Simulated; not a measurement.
Geometry relaxation of MgO (part 2 of 2)

The same run, continued: MgO (P2₁3, 8 atoms in the cell); DFT PBE, scalar-relativistic, plane waves, PAW, no spin polarisation; cutoff 420 eV, 4×4×4 k-mesh, Gaussian smearing of 0.1 eV. The structure was made by swapping elements on the sites of another compound; it need not be a known phase. It belongs to a series of runs on one base structure; here: BeAu type (P2_13, No. 198).

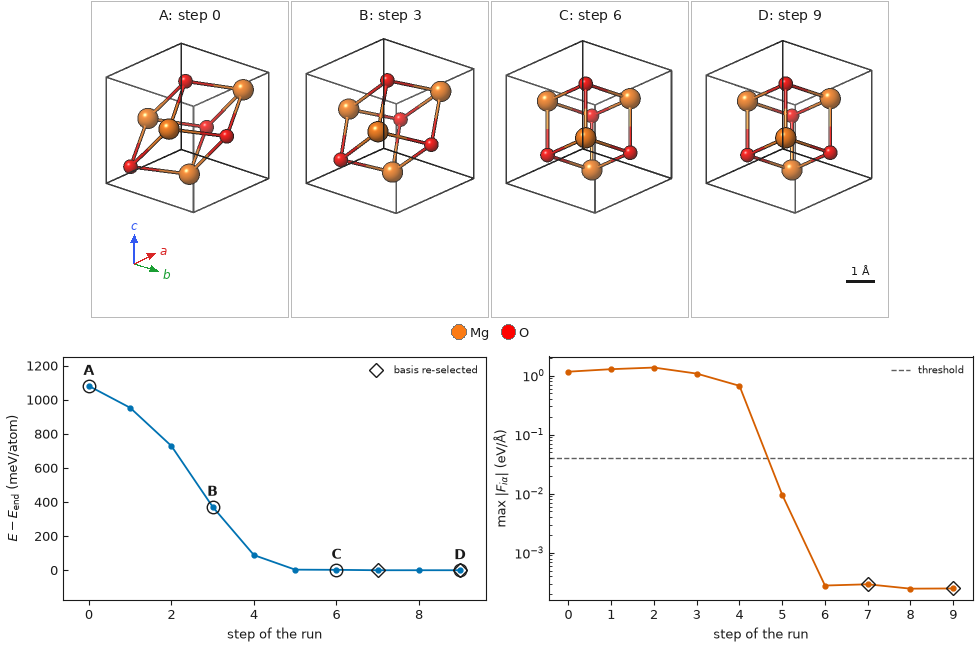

*Frames of the relaxation (ball-and-stick view of the cell of the calculation, seen at an oblique angle) above the curves, on which the letters mark them (the first geometry is step 0 here and step 1 in the log).*

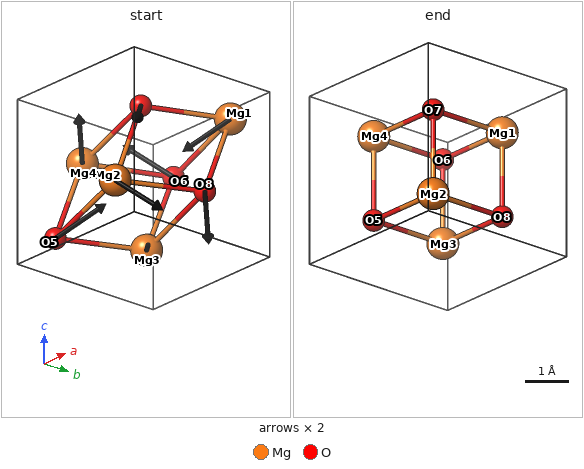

*Before (left) and after (right) the relaxation, at one scale (ball-and-stick view of the cell of the calculation, seen at an oblique angle). The black arrows give the displacements (without the part carried along by the change of the cell), magnified 2 times.*

The energy falls by 1081 meV per atom in 7 geometry steps. Largest force component: 1.2 eV/Å at the start, 0.00025 eV/Å at the end. Pressure: 11.73 GPa at the start and 0.02 GPa at the end. The largest moves relative to the cell, 0.74 Å, are those of O5, O6, O7 and O8. Largest moves by element: O 0.74 Å, Mg 0.69 Å. The drawn cell changes as follows: a = b = c 4.176 → 4.254 Å (+1.9 %); the volume changes by +5.7 %. Among the contacts that change: Mg1–O5 2.213 → 3.684 Å, Mg1–O6 2.263 → 2.127 Å. Near contacts open: Mg1–O5 (2.21 → 3.68 Å), Mg2–O6 (2.21 → 3.68 Å), Mg3–O7 (2.21 → 3.68 Å), Mg4–O8 (2.21 → 3.68 Å). Among the angles that change: O5–Mg2–O5 137.6° → 180.0°, Mg2–O5–Mg2 137.6° → 180.0°, O5–Mg2–O8 110.8° → 90.0°. The space group (tolerance 0.01 Å) goes from P2_13 (No. 198) to Fm-3m (No. 225). The energy change given includes the shifts at the re-selections in mid-walk, which come without any move. A last SCF at the same geometry on a re-selected plane-wave basis shifts the energy by next to nothing (0.0 meV per atom). (Atoms are counted from 1 in the order of the input.)

```
basis re-selected at this cell: Δ(F+E_penalty+E_count) = -2.120e-4 eV, ΔP = +0.009 GPa vs the last step (what re-selecting the basis moved, of the pressure what is left beyond the Pulay correction that the steps carried, after the strain that the cell walked since its last selection, with what the two solves' SCF thresholds leave and, on support functions, any second-order correction that the steps lacked; it is no measure of the basis error at this ecutwfc). This SCF's stress stands 2.14e-2 GPa from its target on what of the cell is left free (relax.cell.stress_tol is 4.00e-1 GPa) and its largest allowed force component is 2.49e-4 eV/Å (relax.f_tol is 4.00e-2 eV/Å): within both
SCF converged after 4 iterations
Free energy (F): -9976.555047 eV
Harris-Foulkes:  -9976.555047 eV  (|F-HF|=1.60e-9)
Internal energy: -9976.555047 eV  (E = F + TS)
E sigma→0 (E₀):  -9976.555047 eV
Fermi energy:    10.007851 eV
--- Per-component energies (eV) ---
  E_band       = -1194.513929
  E_kinetic    = 1020.042111
  E_local      = -6483.613275  (includes V_loc(G=0)·N_el)
  E_nonlocal   = 571.012934
  E_hartree    = 2243.772002
  E_xc         = -420.098662
  E_vxc        = -538.274911  (∫ρ·V_xc dr)
  E_paw        = -1800.572806  (= ΣΔE_a)
  E_vpaw       = -251.236431  (= ΣTr[D̂ρ^β])
  E_aug_tail   = 0.009885  (compensation charges beyond the density's cutoff)
  E_ewald      = -5107.107236
  E_smearing   = -0.000000  (= −TS)
  E_closure    = -0.000000  (closes the sum)
  Σ components = -9976.555047   (vs F -9976.555047, Δ=0.00e0)
--- Forces (eV/Å), atoms counted from 1 ---
  atom   1  Mg     0.00024914     0.00024914     0.00024914
  atom   2  Mg    -0.00024914    -0.00024914     0.00024914
  atom   3  Mg     0.00024914    -0.00024914    -0.00024914
  atom   4  Mg    -0.00024914     0.00024914    -0.00024914
  atom   5  O      0.00010638     0.00010638     0.00010638
  atom   6  O     -0.00010638    -0.00010638     0.00010638
  atom   7  O      0.00010638    -0.00010638    -0.00010638
  atom   8  O     -0.00010638     0.00010638    -0.00010638
  max |Σ_I F_I| component: 5.42e-20 eV/Å
--- Stress (GPa, compression-positive) ---
        0.021447      -0.000000       0.000000
       -0.000000       0.021447       0.000000
        0.000000       0.000000       0.021447
  P = ⅓ Tr σ = 0.0214 GPa (0.214 kbar)
--- Band table (eV; the first three rows and the last of 11) ---
  k-point 0: bands = ["-64.6264", "-64.6165", "-64.6165", "-64.6165", "-31.4159", "-31.4159", "-31.4159", "-31.3766", "-31.3766", "-31.3766", "-31.3766", "-31.3766", "-31.3766", "-31.3509", "-31.3509", "-31.3509", "-9.3302", "-7.8759", "-7.8759", "-7.8759", "3.8414", "3.8414", "3.8414", "6.4755", "6.4755", "6.4755", "6.4755", "6.4755", "6.4755", "7.7756", "7.7756", "7.7756", "12.2376", "16.8827", "16.8827", "16.8827", "17.4515", "17.4515", "17.4515", "20.5734"]
  k-point 1: bands = ["-64.6249", "-64.6179", "-64.6165", "-64.6165", "-31.4101", "-31.4101", "-31.4073", "-31.3823", "-31.3823", "-31.3774", "-31.3774", "-31.3728", "-31.3728", "-31.3614", "-31.3546", "-31.3546", "-9.1205", "-8.0903", "-7.8467", "-7.8467", "4.1318", "4.1318", "4.1769", "5.9497", "5.9497", "6.2643", "6.2643", "6.6395", "6.6395", "6.7542", "7.5528", "7.5528", "13.4476", "17.1598", "17.3859", "17.7083", "17.7083", "18.3195", "18.3195", "20.2578"]
  k-point 2: bands = ["-64.6214", "-64.6214", "-64.6165", "-64.6165", "-31.3961", "-31.3961", "-31.3961", "-31.3961", "-31.3853", "-31.3853", "-31.3782", "-31.3782", "-31.3637", "-31.3637", "-31.3637", "-31.3637", "-8.6080", "-8.6080", "-7.8172", "-7.8172", "4.9330", "4.9330", "4.9330", "4.9330", "5.2082", "5.2082", "6.0630", "6.0630", "7.0668", "7.0668", "7.0668", "7.0668", "15.5598", "15.5598", "18.8819", "18.8819", "19.2361", "19.2361", "19.2361", "19.2361"]
  k-point 10: bands = ["-64.6189", "-64.6189", "-64.6189", "-64.6189", "-31.4272", "-31.4272", "-31.4272", "-31.4272", "-31.3587", "-31.3587", "-31.3587", "-31.3587", "-31.3587", "-31.3587", "-31.3587", "-31.3587", "-8.0880", "-8.0880", "-8.0880", "-8.0880", "3.2963", "3.2963", "3.2963", "3.2963", "7.1568", "7.1568", "7.1568", "7.1568", "7.1568", "7.1568", "7.1568", "7.1568", "15.5077", "15.5077", "15.5077", "15.5077", "20.0547", "20.0547", "20.0547", "20.0547"]
--- Relaxed structure (8 steps of the walk, 8 accepted, 2 SCFs on fresh bases) ---
  F+E_penalty+E_count = -9976.55504747 eV   max|allowed force component| = 2.491e-4 eV/Å   (the final SCF, on the basis selected at the relaxed cell)
  cell:  # Å, volume = 76.9606 Å³
    - [4.253595777801946, 1.784695081798838e-32, -9.758045051561993e-33]
    - [1.425188158846554e-32, 4.253595777801946, 3.3382785702712086e-33]
    - [-7.703719777548942e-33, 3.59506922952284e-33, 4.253595777801946]
  atoms:
    - { symbol: Mg, position: [0.7499930712431869, 0.7499930712431869, 0.7499930712431869] }
    - { symbol: Mg, position: [0.7500069287568131, 0.2500069287568131, 0.24999307124318704] }
    - { symbol: Mg, position: [0.24999307124318698, 0.7500069287568131, 0.2500069287568131] }
    - { symbol: Mg, position: [0.2500069287568131, 0.24999307124318693, 0.7500069287568131] }
    - { symbol: O, position: [0.2499991200320618, 0.2499991200320618, 0.2499991200320618] }
    - { symbol: O, position: [0.25000087996793824, 0.7500008799679384, 0.7499991200320615] }
    - { symbol: O, position: [0.7499991200320615, 0.25000087996793824, 0.7500008799679384] }
    - { symbol: O, position: [0.7500008799679384, 0.7499991200320615, 0.25000087996793824] }
```

## Trajectory as extended XYZ (Å, eV, eV/Å), 10 frames, from step=1 to step=10
```
8
Lattice="4.1758 0.0000 0.0000 0.0000 4.1758 0.0000 0.0000 0.0000 4.1758" Properties=species:S:1:pos:R:3:forces:R:3 step=1 energy=-9967.90572 pressure_GPa=11.73
Mg    3.5244    3.5244    3.5244   -0.6671  -0.6671  -0.6671
Mg    2.7393    0.6514    1.4365    0.6671   0.6671  -0.6671
Mg    1.4365    2.7393    0.6514   -0.6671   0.6671   0.6671
Mg    0.6514    1.4365    2.7393    0.6671  -0.6671   0.6671
O     0.6264    0.6264    0.6264    1.1623   1.1623   1.1623
O     1.4615    3.5494    2.7143   -1.1623  -1.1623   1.1623
O     2.7143    1.4615    3.5494    1.1623  -1.1623  -1.1623
O     3.5494    2.7143    1.4615   -1.1623   1.1623  -1.1623
8
Lattice="4.2185 0.0000 0.0000 0.0000 4.2185 0.0000 0.0000 0.0000 4.2185" Properties=species:S:1:pos:R:3:forces:R:3 step=2 energy=-9968.92871 pressure_GPa=5.48
Mg    3.5343    3.5343    3.5343   -0.7443  -0.7443  -0.7443
Mg    2.7935    0.6842    1.4250    0.7443   0.7443  -0.7443
Mg    1.4250    2.7935    0.6842   -0.7443   0.7443   0.7443
Mg    0.6842    1.4250    2.7935    0.7443  -0.7443   0.7443
O     0.6803    0.6803    0.6803    1.2815   1.2815   1.2815
O     1.4290    3.5382    2.7896   -1.2815  -1.2815   1.2815
O     2.7896    1.4290    3.5382    1.2815  -1.2815  -1.2815
O     3.5382    2.7896    1.4290   -1.2815   1.2815  -1.2815
8
Lattice="4.2587 0.0000 0.0000 0.0000 4.2587 0.0000 0.0000 0.0000 4.2587" Properties=species:S:1:pos:R:3:forces:R:3 step=3 energy=-9970.72289 pressure_GPa=0.56
Mg    3.5152    3.5152    3.5152   -0.9295  -0.9295  -0.9295
Mg    2.8728    0.7435    1.3859    0.9295   0.9295  -0.9295
Mg    1.3859    2.8728    0.7435   -0.9295   0.9295   0.9295
Mg    0.7435    1.3859    2.8728    0.9295  -0.9295   0.9295
O     0.7637    0.7637    0.7637    1.3652   1.3652   1.3652
O     1.3656    3.4950    2.8931   -1.3652  -1.3652   1.3652
O     2.8931    1.3656    3.4950    1.3652  -1.3652  -1.3652
O     3.4950    2.8931    1.3656   -1.3652   1.3652  -1.3652
8
Lattice="4.3103 0.0000 0.0000 0.0000 4.3103 0.0000 0.0000 0.0000 4.3103" Properties=species:S:1:pos:R:3:forces:R:3 step=4 energy=-9973.58027 pressure_GPa=-4.98
Mg    3.4597    3.4597    3.4597   -0.9828  -0.9828  -0.9828
Mg    3.0058    0.8506    1.3045    0.9828   0.9828  -0.9828
Mg    1.3045    3.0058    0.8506   -0.9828   0.9828   0.9828
Mg    0.8506    1.3045    3.0058    0.9828  -0.9828   0.9828
O     0.8893    0.8893    0.8893    1.0793   1.0793   1.0793
O     1.2659    3.4211    3.0444   -1.0793  -1.0793   1.0793
O     3.0444    1.2659    3.4211    1.0793  -1.0793  -1.0793
O     3.4211    3.0444    1.2659   -1.0793   1.0793  -1.0793
8
Lattice="4.2701 0.0000 0.0000 0.0000 4.2701 0.0000 0.0000 0.0000 4.2701" Properties=species:S:1:pos:R:3:forces:R:3 step=5 energy=-9975.84556 pressure_GPa=-1.61
Mg    3.3149    3.3149    3.3149   -0.6705  -0.6705  -0.6705
Mg    3.0902    0.9552    1.1798    0.6705   0.6705  -0.6705
Mg    1.1798    3.0902    0.9552   -0.6705   0.6705   0.6705
Mg    0.9552    1.1798    3.0902    0.6705  -0.6705   0.6705
O     0.9909    0.9909    0.9909    0.4546   0.4546   0.4546
O     1.1442    3.2792    3.1259   -0.4546  -0.4546   0.4546
O     3.1259    1.1442    3.2792    0.4546  -0.4546  -0.4546
O     3.2792    3.1259    1.1442   -0.4546   0.4546  -0.4546
8
Lattice="4.2650 0.0000 0.0000 0.0000 4.2650 0.0000 0.0000 0.0000 4.2650" Properties=species:S:1:pos:R:3:forces:R:3 step=6 energy=-9976.52838 pressure_GPa=-1.66
Mg    3.2003    3.2003    3.2003   -0.0096  -0.0096  -0.0096
Mg    3.1972    1.0647    1.0678    0.0096   0.0096  -0.0096
Mg    1.0678    3.1972    1.0647   -0.0096   0.0096   0.0096
Mg    1.0647    1.0678    3.1972    0.0096  -0.0096   0.0096
O     1.0649    1.0649    1.0649    0.0087   0.0087   0.0087
O     1.0676    3.2001    3.1975   -0.0087  -0.0087   0.0087
O     3.1975    1.0676    3.2001    0.0087  -0.0087  -0.0087
O     3.2001    3.1975    1.0676   -0.0087   0.0087  -0.0087
8
Lattice="4.2499 0.0000 0.0000 0.0000 4.2499 0.0000 0.0000 0.0000 4.2499" Properties=species:S:1:pos:R:3:forces:R:3 step=7 energy=-9976.53608 pressure_GPa=0.02
Mg    3.1874    3.1874    3.1874    0.0001   0.0001   0.0001
Mg    3.1875    1.0625    1.0625   -0.0001  -0.0001   0.0001
Mg    1.0625    3.1875    1.0625    0.0001  -0.0001  -0.0001
Mg    1.0625    1.0625    3.1875   -0.0001   0.0001  -0.0001
O     1.0625    1.0625    1.0625   -0.0003  -0.0003  -0.0003
O     1.0625    3.1874    3.1875    0.0003   0.0003  -0.0003
O     3.1875    1.0625    3.1874   -0.0003   0.0003   0.0003
O     3.1874    3.1875    1.0625    0.0003  -0.0003   0.0003
8
Lattice="4.2499 0.0000 0.0000 0.0000 4.2499 0.0000 0.0000 0.0000 4.2499" Properties=species:S:1:pos:R:3:forces:R:3 step=8 energy=-9976.55533 pressure_GPa=0.41
Mg    3.1874    3.1874    3.1874    0.0001   0.0001   0.0001
Mg    3.1875    1.0625    1.0625   -0.0001  -0.0001   0.0001
Mg    1.0625    3.1875    1.0625    0.0001  -0.0001  -0.0001
Mg    1.0625    1.0625    3.1875   -0.0001   0.0001  -0.0001
O     1.0625    1.0625    1.0625   -0.0003  -0.0003  -0.0003
O     1.0625    3.1874    3.1875    0.0003   0.0003  -0.0003
O     3.1875    1.0625    3.1874   -0.0003   0.0003   0.0003
O     3.1874    3.1875    1.0625    0.0003  -0.0003   0.0003
8
Lattice="4.2536 0.0000 0.0000 0.0000 4.2536 0.0000 0.0000 0.0000 4.2536" Properties=species:S:1:pos:R:3:forces:R:3 step=9 energy=-9976.55484 pressure_GPa=0.01
Mg    3.1902    3.1902    3.1902    0.0002   0.0002   0.0002
Mg    3.1902    1.0634    1.0634   -0.0002  -0.0002   0.0002
Mg    1.0634    3.1902    1.0634    0.0002  -0.0002  -0.0002
Mg    1.0634    1.0634    3.1902   -0.0002   0.0002  -0.0002
O     1.0634    1.0634    1.0634    0.0001   0.0001   0.0001
O     1.0634    3.1902    3.1902   -0.0001  -0.0001   0.0001
O     3.1902    1.0634    3.1902    0.0001  -0.0001  -0.0001
O     3.1902    3.1902    1.0634   -0.0001   0.0001  -0.0001
8
Lattice="4.2536 0.0000 0.0000 0.0000 4.2536 0.0000 0.0000 0.0000 4.2536" Properties=species:S:1:pos:R:3:forces:R:3 step=10 energy=-9976.55505 pressure_GPa=0.02
Mg    3.1902    3.1902    3.1902    0.0002   0.0002   0.0002
Mg    3.1902    1.0634    1.0634   -0.0002  -0.0002   0.0002
Mg    1.0634    3.1902    1.0634    0.0002  -0.0002  -0.0002
Mg    1.0634    1.0634    3.1902   -0.0002   0.0002  -0.0002
O     1.0634    1.0634    1.0634    0.0001   0.0001   0.0001
O     1.0634    3.1902    3.1902   -0.0001  -0.0001   0.0001
O     3.1902    1.0634    3.1902    0.0001  -0.0001  -0.0001
O     3.1902    3.1902    1.0634   -0.0001   0.0001  -0.0001
```

This output came from the following input.

## Input
```yaml
crystal:
  lattice:
    - [4.1757874696, 0.0, 0.0]
    - [0.0, 4.1757874696, 0.0]
    - [0.0, 0.0, 4.1757874696]
  atoms:
    - { symbol: Mg, position: [0.844, 0.844, 0.844] }
    - { symbol: Mg, position: [0.656, 0.156, 0.344] }
    - { symbol: Mg, position: [0.344, 0.656, 0.156] }
    - { symbol: Mg, position: [0.156, 0.344, 0.656] }
    - { symbol: O, position: [0.15, 0.15, 0.15] }
    - { symbol: O, position: [0.35, 0.85, 0.65] }
    - { symbol: O, position: [0.65, 0.35, 0.85] }
    - { symbol: O, position: [0.85, 0.65, 0.35] }
basis:
  ecutwfc: 420
kpoints:
  mp_grid: { grid: [4, 4, 4] }
hamiltonian:
  xc: pbe
scf:
  occupations: { method: gaussian, width: 0.1 }
  lower_state_search: "off"
output:
  forces: true
  stress: true
  eigenvalues: true
relax:
  adjacent_minimum: "off"
  f_tol: 0.04
  max_steps: 70
  cell: { stress_tol: 0.4 }
```

Launched with:
```bash
dft run input.yaml --threads 1 --pin off --max-ram 2560MiB --backend cpu --events-out ev --progress --plain --runs-dir out
```

## Summary

| quantity | value |
| --- | --- |
| outcome | converged |
| space group (tolerance 0.01 Å) | P2₁3 (198) → Fm-3m (225) |
| electrons treated | 64 |
| free energy | −9976.5550 eV |
| Fermi energy | 10.008 eV |
| gap on the k-point mesh | 4.46 eV |
| pressure | 0.02 GPa |
| final volume | 76.96 Å³ |
| largest force (length of the vector) at the end | under 0.001 eV/Å |
| final cell | a = 4.254 Å, b = 4.254 Å, c = 4.254 Å, α = 90.00°, β = 90.00°, γ = 90.00° |
| hardware | 1 thread of Intel Xeon @ 2.50GHz (Skylake/Cascade Lake), 192 GiB of memory available, shared host |
| wall time | 37 s |
| peak memory | 0.37 GiB |
